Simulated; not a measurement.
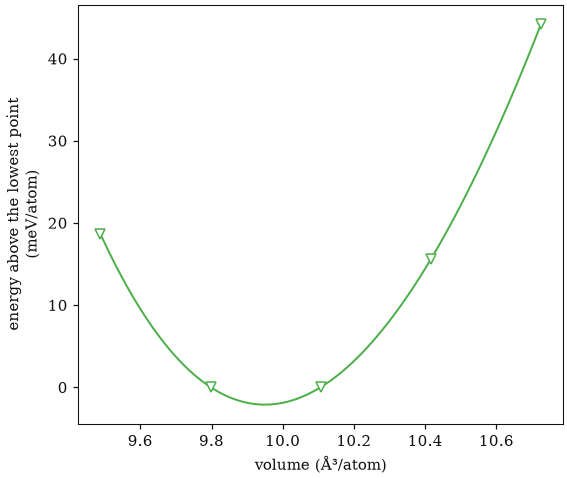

Plotted: energy above the lowest point against volume.

Calculation (development build): equation of state of a cubic crystal from periodic Kohn-Sham density functional theory without spin, third-order Birch-Murnaghan fit to the free energies; pressure of the converged LAPW basis. Level: r2SCAN.

For which of these solids was it computed?
A. Nd, Fm-3m (No. 225)
B. TiO₂, Fm-3m (No. 225)
C. Co, Fm-3m (No. 225)

Answer. C, Co: energy above the lowest point from 0.0 meV/atom to 44.3 meV/atom, V0 9.95 Å³/atom, B0 283 GPa. The others give: Nd, energy above the lowest point from 0.0 meV/atom to 34.8 meV/atom, V0 21.09 Å³/atom, B0 47.6 GPa; TiO₂, energy above the lowest point from 0.0 meV/atom to 29.7 meV/atom, V0 9.176 Å³/atom, B0 276 GPa.

For Co, limits of the calculation: cubic model structure, not the ambient form; known magnet treated without spin, far from its ground state.

For Nd, limits of the calculation: cubic model structure, not the ambient form; open f shell treated without spin; open f shell, state may not be the lowest.

For TiO₂, limits of the calculation: cubic model structure, not the ambient form.
